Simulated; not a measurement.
**Geometry relaxation, with input and output: AlAs (part 2 of 2)**

Continued. System: AlAs (P6₃mc, 8 atoms in the cell). Method: DFT, r2SCAN, plane waves, PAW, no spin polarisation; cutoff 500 eV, 6×6×2 k-mesh, Fermi–Dirac smearing of 0.02 eV. The structure was built on a prototype by a generator. The geometry comes from this level: PBE.

Geometry of the input (Å; fractional positions):
```
4.0458  0.0000  0.0000
-2.0229  3.5037  0.0000
0.0000  0.0000  13.2557
Al 0.0000  0.0000  0.0001
Al 0.3333  0.6667  0.2500
Al 0.0000  0.0000  0.5001
Al 0.6667  0.3333  0.7500
As 0.0000  0.0000  0.1871
As 0.3333  0.6667  0.4378
As 0.0000  0.0000  0.6871
As 0.6667  0.3333  0.9378
```

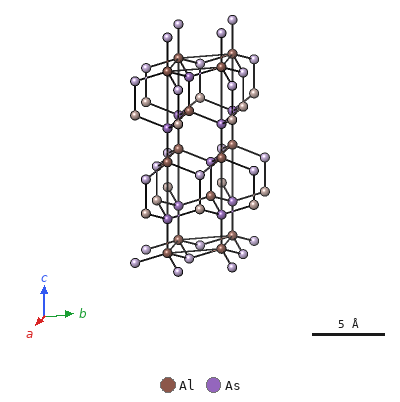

Figure 1. The geometry at step 2 of the log (ball-and-stick view of the cell of the calculation, seen slightly off an axis; neighbours outside the cell are drawn fainter).

### Log, continued
```
SCF iter   1: F=—  HF=-21624.937132 eV  |F-HF|=—  |Δ(HF+E_count)|=         —  Δρ=5.57e-5  dr2=8.09e-6  dr2_τ=5.87e-6  ethr=1.03e-8  ⟨swp⟩=2.9  Hψ=2794  notcnv=0
automatic band count: iteration 1 solves 42 bands in place of 44: the levels show a gap, and the empty bands left out lie too high to hold charge; the band table lists the bands solved (type scf.n_extra_bands for more)
preconditioner: auto → Resta (q_TF=auto, 2.335 Å⁻¹)  ε∞=4.3  [insulator: Δε(μ)=2.035 eV  Ē_g=8.591 eV  σ=0.020 eV  W_gap=1.00  n_scr=50 (ndim 8)  ℏωp=15.5 eV  f_vac=0.013  D(μ)=0.00/eV (n_scr^D=0)  ε∞_Penn≈4.3]
SCF iter   2: F=—  HF=-21624.937147 eV  |F-HF|=—  |Δ(HF+E_count)|=   1.43e-5  Δρ=3.73e-5  dr2=3.62e-6  dr2_τ=1.51e-8  ethr=1.03e-8  ⟨swp⟩=2.0  Hψ=812  notcnv=0
SCF iter   3: F=—  HF=-21624.937146 eV  |F-HF|=—  |Δ(HF+E_count)|=   2.70e-7  Δρ=6.38e-6  dr2=8.46e-8  dr2_τ=2.45e-9  ethr=5.02e-9  ⟨swp⟩=2.0  Hψ=812  notcnv=0
SCF iter   4: F=—  HF=-21624.937146 eV  |F-HF|=—  |Δ(HF+E_count)|=   3.29e-8  Δρ=3.89e-6  dr2=2.86e-8  dr2_τ=3.30e-10  ethr=3.74e-11  ⟨swp⟩=4.5  Hψ=2039  notcnv=0
SCF iter   5: F=-21624.937146 eV  HF=-21624.937146 eV  |F-HF|=1.55e-9  |Δ(HF+E_count)|=   1.24e-8  Δρ=1.28e-6  dr2=4.50e-9  dr2_τ=5.56e-11  ethr=3.74e-11  ⟨swp⟩=4.1  Hψ=1874  notcnv=0
SCF 3 converged in 5 iterations: F = -21624.937146 eV  dr2 = 4.50e-9
relax step   3: F+E_penalty+E_count = -21624.93714626 eV  Δ(F+E_penalty+E_count) = -3.818e-5 eV  max|allowed force component| = 2.470e-3 eV/Å  Δτ_max = 0.0008 Å  P = -0.003 GPa  Ω = 183.054 Å³  energy of the carried Pulay correction = +2.850e-4 eV  (5 SCF iters, dr2 threshold 2.69e-8 eV, accepted)
Basis set: ecut = 500 eV, 4673 PW (Γ), exchange–correlation on 120×120×384 points (64 copies of the dense FFT grid, shifted against one another)
Initial wavefunctions: pseudopotential atomic-orbital guess (no wavefunctions were taken with the density)
iter 1 solved again at ethr=7.01e-8 eV; its pass at ethr=3.10e-3 eV (dr2=5.05e-5 eV) is discarded
SCF iter   1: F=—  HF=-21624.936790 eV  |F-HF|=—  |Δ(HF+E_count)|=         —  Δρ=9.55e-6  dr2=2.26e-8  dr2_τ=6.39e-8  ethr=7.01e-8  ⟨swp⟩=3.3  Hψ=4106  notcnv=0
preconditioner: auto → Resta (q_TF=auto, 2.335 Å⁻¹)  ε∞=4.0  [insulator: Δε(μ)=2.035 eV  Ē_g=8.971 eV  σ=0.020 eV  W_gap=1.00  n_scr=50 (ndim 8)  ℏωp=15.5 eV  f_vac=0.013  D(μ)=0.00/eV (n_scr^D=0)  ε∞_Penn≈4.0]
SCF iter   2: F=—  HF=-21624.936839 eV  |F-HF|=—  |Δ(HF+E_count)|=   4.90e-5  Δρ=5.33e-6  dr2=9.81e-9  dr2_τ=2.28e-9  ethr=3.14e-11  ⟨swp⟩=2.9  Hψ=1177  notcnv=0
SCF iter   3: F=—  HF=-21624.936839 eV  |F-HF|=—  |Δ(HF+E_count)|=   5.78e-8  Δρ=1.45e-6  dr2=1.23e-9  dr2_τ=1.61e-10  ethr=1.36e-11  ⟨swp⟩=2.0  Hψ=840  notcnv=0
SCF iter   4: F=—  HF=-21624.936839 eV  |F-HF|=—  |Δ(HF+E_count)|=   3.84e-9  Δρ=2.06e-7  dr2=8.95e-11  dr2_τ=1.44e-12  ethr=1.71e-12  ⟨swp⟩=2.0  Hψ=1120  notcnv=0
SCF iter   5: F=-21624.936839 eV  HF=-21624.936839 eV  |F-HF|=0.00e0  |Δ(HF+E_count)|=  5.46e-11  Δρ=5.01e-8  dr2=5.49e-12  dr2_τ=1.53e-13  ethr=1.00e-12  ⟨swp⟩=4.0  Hψ=1892  notcnv=0
SCF 4 converged in 5 iterations: F = -21624.936839 eV  dr2 = 5.49e-12
relax step   4: F+E_penalty+E_count = -21624.93683900 eV  Δ(F+E_penalty+E_count) = +3.073e-4 eV  max|allowed force component| = 2.469e-3 eV/Å  Δτ_max = 0.0000 Å  P = -0.003 GPa  Ω = 183.054 Å³  stress off target by 1.74e-2 GPa  SCF on the basis re-selected at this cell (its energy is not comparable with the rows above)  (5 SCF iters)
basis re-selected at this cell: Δ(F+E_penalty+E_count) = +3.073e-4 eV, ΔP = +0.000 GPa vs the last step (what re-selecting the basis moved, of the pressure what is left beyond the Pulay correction that the steps carried, after the strain that the cell walked since its last selection, with what the two solves' SCF thresholds leave and, on support functions, any second-order correction that the steps lacked; it is no measure of the basis error at this ecutwfc). The dense FFT grid was sized anew with the basis: this SCF ran on 30×30×96 points, the steps before it on 30×30×100, so part of this shift can come from that change (see relax.cell in the input reference). This SCF's stress stands 1.74e-2 GPa from its target on what of the cell is left free (relax.cell.stress_tol is 5.00e-2 GPa) and its largest allowed force component is 2.47e-3 eV/Å (relax.f_tol is 5.00e-3 eV/Å): within both
SCF converged after 5 iterations
Free energy (F): -21624.936839 eV
Harris-Foulkes:  -21624.936839 eV  (|F-HF|=0.00e0)
Internal energy: -21624.936839 eV  (E = F + TS)
E sigma→0 (E₀):  -21624.936839 eV
Fermi energy:    7.118098 eV
--- Per-component energies (eV) ---
  E_band       = -1114.542582
  E_kinetic    = 507.484708
  E_local      = -8495.121513  (includes V_loc(G=0)·N_el)
  E_nonlocal   = -2640.888841
  E_hartree    = 4545.499602
  E_xc         = -444.957860
  E_vxc        = -462.805776  (∫ρ·V_xc dr)
  E_paw        = -9285.001769  (= ΣΔE_a)
  E_vpaw       = 863.605803  (= ΣTr[D̂ρ^β])
  E_aug_tail   = -0.000028  (compensation charges beyond the density's cutoff)
  E_vtau       = 22.183861  (kinetic-family band-sum trace: ∫τ·v_τ [+ j·A + Jᵃ·Aᵃ] dr)
  E_ewald      = -5805.881075
  E_core_change = -6.070063  (= ΣΔE_core)
  E_smearing   = -0.000000  (= −TS)
  E_closure    = 0.000000  (closes the sum)
  Σ components = -21624.936839   (vs F -21624.936839, Δ=0.00e0)
--- Forces (eV/Å), atoms counted from 1 ---
  atom   1  Al     0.00000000     0.00000000    -0.00102310
  atom   2  Al     0.00000000     0.00000000    -0.00169600
  atom   3  Al    -0.00000000    -0.00000000    -0.00102310
  atom   4  Al     0.00000000    -0.00000000    -0.00169600
  atom   5  As     0.00000000    -0.00000000     0.00245044
  atom   6  As     0.00000000     0.00000000     0.00019492
  atom   7  As    -0.00000000     0.00000000     0.00245044
  atom   8  As     0.00000000    -0.00000000     0.00019492
  max |Σ_I F_I| component: 1.47e-4 eV/Å
--- Stress (GPa, compression-positive) ---
        0.004338       0.000000       0.000000
        0.000000       0.004338      -0.000000
        0.000000      -0.000000      -0.017369
  P = ⅓ Tr σ = -0.0029 GPa (-0.029 kbar)
--- Relaxed structure (3 steps of the walk, 3 accepted, 1 SCFs on fresh bases) ---
  F+E_penalty+E_count = -21624.93683900 eV   max|allowed force component| = 2.469e-3 eV/Å   (the final SCF, on the basis selected at the relaxed cell)
  cell:  # Å, volume = 183.0541 Å³
    - [4.010905470784258, 0.0, 0.0]
    - [-2.005452735392129, 3.473546029877151, 0.0]
    - [0.0, 0.0, 13.139052520771624]
  atoms:
    - { symbol: Al, position: [1.2596511907812754e-33, 1.5196294365816346e-33, 9.095236624618386e-5] }
    - { symbol: Al, position: [0.3333333333333333, 0.6666666666666667, 0.2500176109500615] }
    - { symbol: Al, position: [-1.0358631724371636e-33, -1.4211455394105563e-33, 0.5000909523662462] }
    - { symbol: Al, position: [0.6666666666666667, 0.3333333333333333, 0.7500176109500616] }
    - { symbol: As, position: [2.6808962344301347e-33, 1.9502101963063482e-33, 0.18711607706546016] }
    - { symbol: As, position: [0.3333333333333333, 0.6666666666666667, 0.43777535971823217] }
    - { symbol: As, position: [-2.2739059730906958e-33, -2.373919986460986e-33, 0.6871160770654603] }
    - { symbol: As, position: [0.6666666666666667, 0.3333333333333333, 0.9377753597182323] }
```

### Trajectory as extended XYZ (Å, eV, eV/Å), 4 frames, from step=1 to step=4
```
8
Lattice="4.0458 0.0000 0.0000 -2.0229 3.5037 0.0000 0.0000 0.0000 13.2557" Properties=species:S:1:pos:R:3:forces:R:3 step=1 energy=-21624.90769 pressure_GPa=-1.88
Al    0.0000    0.0000    0.0011    0.0000   0.0000   0.0016
Al    0.0000    2.3358    3.3141    0.0000   0.0000  -0.0035
Al    0.0000    0.0000    6.6289    0.0000   0.0000   0.0016
Al    2.0229    1.1679    9.9419    0.0000   0.0000  -0.0035
As    0.0000    0.0000    2.4805    0.0000   0.0000   0.0005
As    0.0000    2.3358    5.8030    0.0000   0.0000   0.0013
As    0.0000    0.0000    9.1084    0.0000   0.0000   0.0005
As    2.0229    1.1679   12.4308    0.0000   0.0000   0.0013
8
Lattice="4.0103 0.0000 0.0000 -2.0052 3.4731 0.0000 0.0000 0.0000 13.1292" Properties=species:S:1:pos:R:3:forces:R:3 step=2 energy=-21624.93711 pressure_GPa=0.08
Al    0.0000    0.0000    0.0008    0.0000   0.0000   0.0018
Al    0.0000    2.3154    3.2821    0.0000   0.0000   0.0006
Al    0.0000    0.0000    6.5654    0.0000   0.0000   0.0018
Al    2.0052    1.1577    9.8467    0.0000   0.0000   0.0006
As    0.0000    0.0000    2.4574    0.0000   0.0000  -0.0051
As    0.0000    2.3154    5.7477    0.0000   0.0000   0.0026
As    0.0000    0.0000    9.0220    0.0000   0.0000  -0.0051
As    2.0052    1.1577   12.3123    0.0000   0.0000   0.0026
8
Lattice="4.0109 0.0000 0.0000 -2.0055 3.4735 0.0000 0.0000 0.0000 13.1391" Properties=species:S:1:pos:R:3:forces:R:3 step=3 energy=-21624.93715 pressure_GPa=-0.00
Al    0.0000    0.0000    0.0012    0.0000   0.0000  -0.0010
Al    0.0000    2.3157    3.2850    0.0000   0.0000  -0.0017
Al    0.0000    0.0000    6.5707    0.0000   0.0000  -0.0010
Al    2.0055    1.1578    9.8545    0.0000   0.0000  -0.0017
As    0.0000    0.0000    2.4585    0.0000   0.0000   0.0025
As    0.0000    2.3157    5.7520    0.0000   0.0000   0.0002
As    0.0000    0.0000    9.0281    0.0000   0.0000   0.0025
As    2.0055    1.1578   12.3215    0.0000   0.0000   0.0002
8
Lattice="4.0109 0.0000 0.0000 -2.0055 3.4735 0.0000 0.0000 0.0000 13.1391" Properties=species:S:1:pos:R:3:forces:R:3 step=4 energy=-21624.93684 pressure_GPa=-0.00
Al    0.0000    0.0000    0.0012    0.0000   0.0000  -0.0010
Al    0.0000    2.3157    3.2850    0.0000   0.0000  -0.0017
Al    0.0000    0.0000    6.5707    0.0000   0.0000  -0.0010
Al    2.0055    1.1578    9.8545    0.0000   0.0000  -0.0017
As    0.0000    0.0000    2.4585    0.0000   0.0000   0.0024
As    0.0000    2.3157    5.7520    0.0000   0.0000   0.0002
As    0.0000    0.0000    9.0281    0.0000   0.0000   0.0024
As    2.0055    1.1578   12.3215    0.0000   0.0000   0.0002
```

### Summary

| quantity | value |
| --- | --- |
| outcome | converged |
| space group (tolerance 0.01 Å) | P6₃mc (186) |
| electrons treated | 72 |
| free energy | −21624.9368 eV |
| Fermi energy | 7.118 eV |
| pressure | 0.00 GPa |
| final volume | 183.05 Å³ |
| largest force (length of the vector) at the end | 0.002 eV/Å |
| final cell | a = 4.011 Å, b = 4.011 Å, c = 13.139 Å, α = 90.00°, β = 90.00°, γ = 120.00° |
| hardware | 2 threads of AMD EPYC (Zen 3), 1656 GiB of memory available, shared host |
| wall time | 26 s (CPU time 49 s) |
| peak memory | 0.91 GiB |
